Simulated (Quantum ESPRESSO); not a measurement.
# MoS2 in Quantum ESPRESSO: relaxation of the atoms with LDA

Aim: the relaxation of the atoms of MoS2 with LDA.

Everything below comes from runs of Quantum ESPRESSO 7.5. Logs are shortened: lines on timing, memory, paths and dates and some standing lists are left out, and cuts for length are marked.

### Step 1. The sheet as given

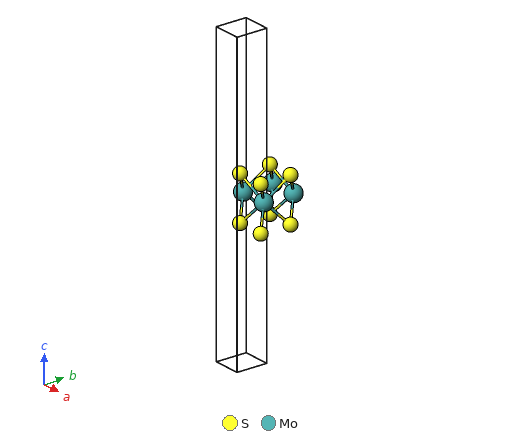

The structure, seen slightly off an axis (sulfur yellow, molybdenum teal).

### Step 2. Relaxation of the atoms, LDA

File pw.in:

```
&CONTROL
  calculation = 'relax'
  prefix = 'pwscf'
  outdir = './tmp'
  pseudo_dir = './pseudo'
  tprnfor = .true.
  disk_io = 'low'
  nstep = 40
  forc_conv_thr = 0.0004
  etot_conv_thr = 1d-05
/
&SYSTEM
  ibrav = 0
  nat = 3
  ntyp = 2
  ecutwfc = 80
  nbnd = 20
  occupations = 'smearing'
  smearing = 'gaussian'
  degauss = 0.00146997
/
&ELECTRONS
  conv_thr = 6d-10
  electron_maxstep = 120
  mixing_beta = 0.5
/
&IONS
  ion_dynamics = 'bfgs'
/
ATOMIC_SPECIES
S     32.0600 S.upf
Mo    95.9500 Mo.upf
CELL_PARAMETERS angstrom
   3.2242200000    0.0000000000    0.0000000000
  -1.6121100000    2.6827561754    0.0000000000
   0.0000000000    0.0000000000   21.1300000000
ATOMIC_POSITIONS crystal
S      0.6666666667    0.3333333333    0.4259346900
Mo     0.3333333333    0.6666666667    0.5000000000
S      0.6666666667    0.3333333333    0.5740653100
K_POINTS automatic
10 10 1 0 0 0
```

Potentials or basis: PseudoDojo 0.4.1 SR LDA standard.

Started as:

```console
$ OMP_NUM_THREADS=1 pw.x -in pw.in > pw.out
```

pw.out:

```text
This program is part of the open-source Quantum ESPRESSO suite
     for quantum simulation of materials; please cite
[... 9 lines left out ...]
     --------------------
     sticks:   dense  smooth     PW     G-vecs:    dense   smooth      PW
     Sum         785     785    235               119267   119267   18969

     Using Slab Decomposition

     bravais-lattice index     =            0
     lattice parameter (alat)  =       6.0929  a.u.
     unit-cell volume          =    1233.3944 (a.u.)^3
     number of atoms/cell      =            3
     number of atomic types    =            2
     number of electrons       =        26.00
     number of Kohn-Sham states=           20
     kinetic-energy cutoff     =      80.0000  Ry
     charge density cutoff     =     320.0000  Ry
     scf convergence threshold =      6.0E-10
     mixing beta               =       0.5000
     number of iterations used =            8  plain     mixing
     energy convergence thresh.=      1.0E-05
     force convergence thresh. =      4.0E-04
     Exchange-correlation= SLA  PW   NOGX NOGC
                           (   1   4   0   0   0   0   0)
     nstep                     =           40

     celldm(1)=   6.092893  celldm(2)=   0.000000  celldm(3)=   0.000000
     celldm(4)=   0.000000  celldm(5)=   0.000000  celldm(6)=   0.000000

     crystal axes: (cart. coord. in units of alat)
               a(1) = (   1.000000   0.000000   0.000000 )
               a(2) = (  -0.500000   0.832064   0.000000 )
               a(3) = (   0.000000   0.000000   6.553523 )

     reciprocal axes: (cart. coord. in units 2 pi/alat)
               b(1) = (  1.000000  0.600916 -0.000000 )
               b(2) = (  0.000000  1.201831  0.000000 )
               b(3) = (  0.000000 -0.000000  0.152590 )

     PseudoPot. # 1 for S  read from file:
     S.upf
     Pseudo is Norm-conserving + core correction, Zval =  6.0
     Generated using ONCVPSP code by D. R. Hamann
     Using radial grid of 1132 points,  6 beta functions with:
                l(1) =   0
                l(2) =   0
                l(3) =   1
                l(4) =   1
                l(5) =   2
                l(6) =   2

     PseudoPot. # 2 for Mo read from file:
     Mo.upf
     Pseudo is Norm-conserving + core correction, Zval = 14.0
     Generated using ONCVPSP code by D. R. Hamann
     Using radial grid of 1602 points,  6 beta functions with:
                l(1) =   0
                l(2) =   0
                l(3) =   1
                l(4) =   1
                l(5) =   2
                l(6) =   2

     atomic species   valence    mass     pseudopotential
     S                 6.00    32.06000     S ( 1.00)
     Mo               14.00    95.95000     Mo( 1.00)

      4 Sym. Ops. (no inversion) found

   Cartesian axes

     site n.     atom                  positions (alat units)
         1        S      tau(   1) = (   0.5000000   0.2773545   2.7913728  )
         2        Mo     tau(   2) = (  -0.0000000   0.5547091   3.2767615  )
         3        S      tau(   3) = (   0.5000000   0.2773545   3.7621502  )

     number of k points=    31  Gaussian smearing, width (Ry)=  0.0015
                       cart. coord. in units 2pi/alat
        k(    1) = (   0.0000000   0.0000000   0.0000000), wk =   0.0200000
        k(    2) = (   0.0000000   0.1201831   0.0000000), wk =   0.0400000
        k(    3) = (   0.0000000   0.2403662   0.0000000), wk =   0.0400000
        k(    4) = (   0.0000000   0.3605494   0.0000000), wk =   0.0400000
        k(    5) = (   0.0000000   0.4807325   0.0000000), wk =   0.0400000
        k(    6) = (   0.0000000  -0.6009156   0.0000000), wk =   0.0200000
[... 23 lines left out ...]
        k(   30) = (  -0.5000000  -0.1802747   0.0000000), wk =   0.0800000
        k(   31) = (  -0.5000000  -0.0600916   0.0000000), wk =   0.0800000

     Dense  grid:   119267 G-vectors     FFT dimensions: (  36,  36, 240)

     Initial potential from superposition of free atoms

     starting charge      25.9988, renormalised to      26.0000

     negative rho (up, down):  3.275E-05 0.000E+00
     Starting wfcs are   18 randomized atomic wfcs +    2 random wfcs

     Self-consistent Calculation

     iteration #  1     ecut=    80.00 Ry     beta= 0.50
     Davidson diagonalization with overlap
     ethr =  1.00E-02,  avg # of iterations =  5.8

     negative rho (up, down):  1.098E-05 0.000E+00

     total energy              =    -185.01322015 Ry
     estimated scf accuracy    <       0.40794229 Ry

     iteration #  2     ecut=    80.00 Ry     beta= 0.50
     Davidson diagonalization with overlap
     ethr =  1.57E-03,  avg # of iterations =  2.1

     negative rho (up, down):  8.787E-06 0.000E+00

     total energy              =    -184.95730893 Ry
     estimated scf accuracy    <       1.42481140 Ry

     iteration #  3     ecut=    80.00 Ry     beta= 0.50
     Davidson diagonalization with overlap
     ethr =  1.57E-03,  avg # of iterations =  2.2

     negative rho (up, down):  3.278E-06 0.000E+00

     total energy              =    -185.17558909 Ry
     estimated scf accuracy    <       0.04301418 Ry

     iteration #  4     ecut=    80.00 Ry     beta= 0.50
     Davidson diagonalization with overlap
     ethr =  1.65E-04,  avg # of iterations =  4.3
[... 244 lines left out ...]
!    total energy              =    -185.17963047 Ry
     estimated scf accuracy    <          1.6E-10 Ry
     smearing contrib. (-TS)   =      -0.00000000 Ry
     internal energy E=F+TS    =    -185.17963047 Ry

     The total energy is F=E-TS. E is the sum of the following terms:
     one-electron contribution =   -1225.52310322 Ry
     hartree contribution      =     612.74620481 Ry
     xc contribution           =     -33.21907740 Ry
     ewald contribution        =     460.81634533 Ry

     convergence has been achieved in  11 iterations

     Forces acting on atoms (cartesian axes, Ry/au):

     atom    1 type  1   force =     0.00000000    0.00497307    0.01924035
     atom    2 type  2   force =     0.00000000   -0.00994614    0.00000000
     atom    3 type  1   force =     0.00000000    0.00497307   -0.01924035

     Total force =     0.029812     Total SCF correction =     0.000031

     BFGS Geometry Optimization
     Energy error            =      8.9E-04 Ry
     Gradient error          =      1.9E-02 Ry/Bohr

     number of scf cycles    =   1
     number of bfgs steps    =   0

     energy             new  =    -185.1796304744 Ry

     new trust radius        =       0.0198726613 bohr
     new conv_thr            =       0.0000000006 Ry

ATOMIC_POSITIONS (crystal)
S                0.6671571390        0.3343142778        0.4264165432
Mo               0.3323523888        0.6647047777        0.5000000000
S                0.6671571390        0.3343142778        0.5735834568

     NEW-OLD atomic charge density approx. for the potential

     negative rho (up, down):  3.268E-06 0.000E+00

     Self-consistent Calculation

     iteration #  1     ecut=    80.00 Ry     beta= 0.50
     Davidson diagonalization with overlap
     ethr =  1.00E-06,  avg # of iterations =  6.5

     negative rho (up, down):  1.493E-06 0.000E+00

     total energy              =    -185.18032115 Ry
     estimated scf accuracy    <       0.00004891 Ry
[... 554 lines left out ...]
     CASE: energy            _new < energy            _old

     new trust radius        =       0.0088522895 bohr
     new conv_thr            =            5.5E-11 Ry

ATOMIC_POSITIONS (crystal)
S                0.6675795572        0.3351591143        0.4271771847
Mo               0.3315075523        0.6630151046        0.5000000000
S                0.6675795572        0.3351591143        0.5728228153

     NEW-OLD atomic charge density approx. for the potential

     negative rho (up, down):  1.023E-06 0.000E+00

     Self-consistent Calculation

     iteration #  1     ecut=    80.00 Ry     beta= 0.50
     Davidson diagonalization with overlap
     ethr =  1.00E-06,  avg # of iterations =  4.4

     Threshold (ethr) on eigenvalues was too large:
     Diagonalizing with lowered threshold

     Davidson diagonalization with overlap
     ethr =  3.41E-08,  avg # of iterations =  3.9

     negative rho (up, down):  4.598E-07 0.000E+00

     total energy              =    -185.18072998 Ry
     estimated scf accuracy    <       0.00000921 Ry

     iteration #  2     ecut=    80.00 Ry     beta= 0.50
     Davidson diagonalization with overlap
     ethr =  3.54E-08,  avg # of iterations =  2.3

     negative rho (up, down):  3.697E-07 0.000E+00

     total energy              =    -185.18072927 Ry
     estimated scf accuracy    <       0.00002920 Ry

     iteration #  3     ecut=    80.00 Ry     beta= 0.50
     Davidson diagonalization with overlap
     ethr =  3.54E-08,  avg # of iterations =  2.0

     negative rho (up, down):  1.001E-07 0.000E+00

     total energy              =    -185.18073340 Ry
     estimated scf accuracy    <       0.00000049 Ry

     iteration #  4     ecut=    80.00 Ry     beta= 0.50
     Davidson diagonalization with overlap
     ethr =  1.89E-09,  avg # of iterations =  2.0
[... 243 lines left out ...]
     CASE: energy            _new < energy            _old

     new trust radius        =       0.0007221711 bohr
     new conv_thr            =            1.1E-11 Ry

ATOMIC_POSITIONS (crystal)
S                0.6675439449        0.3350878897        0.4271815579
Mo               0.3315787769        0.6631575538        0.5000000000
S                0.6675439449        0.3350878897        0.5728184421

     NEW-OLD atomic charge density approx. for the potential

     negative rho (up, down):  9.081E-08 0.000E+00

     Self-consistent Calculation

     iteration #  1     ecut=    80.00 Ry     beta= 0.50
     Davidson diagonalization with overlap
     ethr =  1.00E-06,  avg # of iterations =  2.0

     Threshold (ethr) on eigenvalues was too large:
     Diagonalizing with lowered threshold

     Davidson diagonalization with overlap
     ethr =  6.16E-10,  avg # of iterations =  4.3

     negative rho (up, down):  3.826E-08 0.000E+00

     total energy              =    -185.18073402 Ry
     estimated scf accuracy    <       0.00000004 Ry

     iteration #  2     ecut=    80.00 Ry     beta= 0.50
     Davidson diagonalization with overlap
     ethr =  1.39E-10,  avg # of iterations =  2.0

     negative rho (up, down):  2.038E-08 0.000E+00

     total energy              =    -185.18073402 Ry
     estimated scf accuracy    <       0.00000002 Ry

     iteration #  3     ecut=    80.00 Ry     beta= 0.50
     Davidson diagonalization with overlap
     ethr =  5.82E-11,  avg # of iterations =  2.0

     total energy              =    -185.18073402 Ry
     estimated scf accuracy    <       0.00000002 Ry

     iteration #  4     ecut=    80.00 Ry     beta= 0.50
     Davidson diagonalization with overlap
     ethr =  5.82E-11,  avg # of iterations =  1.5

     total energy              =    -185.18073402 Ry
     estimated scf accuracy    <          1.9E-10 Ry
[... 202 lines left out ...]
!    total energy              =    -185.18073402 Ry
     estimated scf accuracy    <          1.1E-12 Ry
     smearing contrib. (-TS)   =      -0.00000000 Ry
     internal energy E=F+TS    =    -185.18073402 Ry

     The total energy is F=E-TS. E is the sum of the following terms:
     one-electron contribution =   -1232.73894684 Ry
     hartree contribution      =     616.33081753 Ry
     xc contribution           =     -33.26180171 Ry
     ewald contribution        =     464.48919699 Ry

     convergence has been achieved in   6 iterations

     Forces acting on atoms (cartesian axes, Ry/au):

     atom    1 type  1   force =     0.00000000   -0.00012808    0.00002308
     atom    2 type  2   force =     0.00000000    0.00025616    0.00000000
     atom    3 type  1   force =     0.00000000   -0.00012808   -0.00002308

     Total force =     0.000315     Total SCF correction =     0.000001
     Energy error            =      5.6E-07 Ry
     Gradient error          =      2.6E-04 Ry/Bohr

     bfgs converged in   5 scf cycles and   4 bfgs steps
     (criteria: energy <  1.0E-05 Ry, force <  4.0E-04 Ry/Bohr)

     End of BFGS Geometry Optimization

     Final energy             =    -185.1807340232 Ry

Begin final coordinates

ATOMIC_POSITIONS (crystal)
S                0.6675439449        0.3350878897        0.4271815579
Mo               0.3315787769        0.6631575538        0.5000000000
S                0.6675439449        0.3350878897        0.5728184421
End final coordinates

=------------------------------------------------------------------------------=
   JOB DONE.
=------------------------------------------------------------------------------=
```

Run time: 13 min. Hardware: 1 thread of Intel Xeon Platinum 8259CL at 2.50GHz (Skylake/Cascade Lake), shared host; peak memory 0.28 GiB.

What came out:

| Item | Value |
| --- | --- |
| Free energy | -2519.5122 eV |
| Energy gained by relaxing | 5.0 meV/atom |
| Ionic steps | 5 |
| Largest force after relaxing | 0.007 eV/Å |
| Band gap on the k mesh | 1.71 eV, indirect (least direct gap 1.85 eV) |

Forces in eV/Å, atoms in the order of the input:
```
S    0.000 -0.003  0.001
Mo   0.000  0.007  0.000
S    0.000 -0.003 -0.001
```

The path:
| step | energy change (eV) | largest force (eV/Å) |
| --- | --- | --- |
| 1 | 0.0000 | 0.5109 |
| 2 | -0.0096 | 0.3147 |
| 3 | -0.0146 | 0.0943 |
| 4 | -0.0150 | 0.0191 |
| 5 | -0.0150 | 0.0066 |

Final structure:
```yaml
crystal:
  lattice:
    - [3.22422, 0.00000, 0.00000]
    - [-1.61211, 2.68276, 0.00000]
    - [0.00000, 0.00000, 21.13000]
  atoms:
    - { symbol: S, position: [0.66754, 0.33509, 0.42718] }
    - { symbol: Mo, position: [0.33158, 0.66316, 0.50000] }
    - { symbol: S, position: [0.66754, 0.33509, 0.57282] }
```

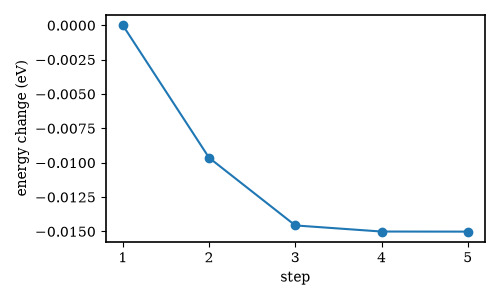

Energy along the run.

A k mesh can miss the band edges.
